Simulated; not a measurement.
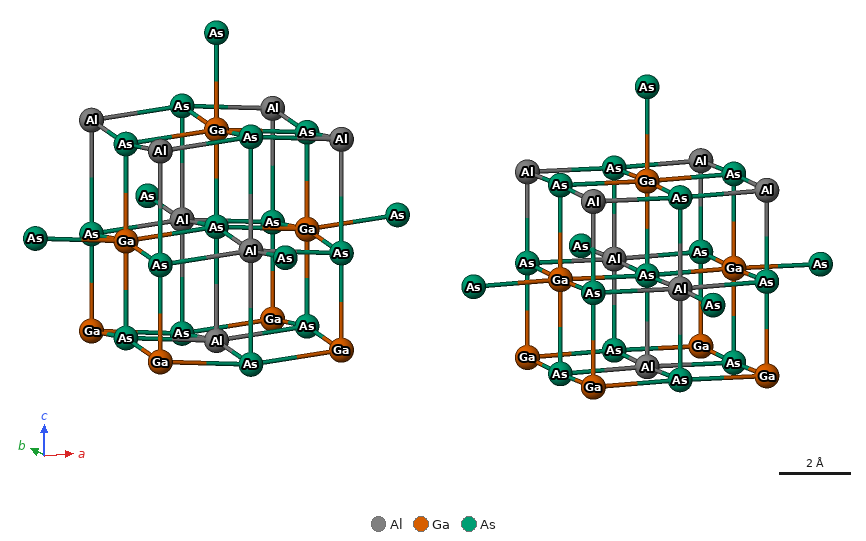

Two geometries of crystalline AlGaAs2 (built on the LiScO2-141 type type), drawn at one scale. One is the start of a relaxation, the other its converged end. Style: ball-and-stick. Shown: the atoms within 5.8 Å of the atom that moves most (axes of the conventional cell (2 times the calculation's cell)), slightly off an axis. Lengths and directions refer to the drawn axes.

Theory: DFT, PBEsol, plane waves, PAW. (plane-wave cutoff 420 eV; k-point mesh 6 × 6 × 6; occupations fermi dirac; smearing width 0.03 eV; no spin polarisation; cell and atoms relaxed; force threshold 0.01 eV/Å; at most 120 steps)

**Which one is relaxed?**

The right one is the relaxed one. The largest moves relative to the cell, 0.26 Å, are those of As atoms. Al and Ga stay in place. The volume changes by −19.2 %, with a = b 5.487 → 5.256 Å (−4.2 %), c 12.118 → 10.668 Å (−12.0 %). Some distances before and after: Al–As 3.272 → 2.622 Å, As–Ga 2.754 → 2.628 Å, Al–As 2.754 → 2.628 Å, As–Ga 2.787 → 2.712 Å. Bond angles that change, for instance: As–Ga–As 169.9° → 178.0°, As–Al–As 169.9° → 178.0°, Al–As–Al 169.9° → 178.0°. The space group stays I4_1/amd (No. 141). The energy falls by 231 meV per atom in 6 accepted moves (7 points after the start). The largest force component goes from 0.18 to 0.00081 eV/Å. Pressure: −9.91 GPa at the start and −0.01 GPa at the end. The SCF was repeated once at an unchanged geometry on a basis and grid sized afresh for the cell, which shifted the energy by 0.6 meV per atom at most. Cost: 57 s on 2 threads of AMD EPYC 7R13 Processor (Zen 3), with other jobs on the host, peak memory 0.81 GiB.
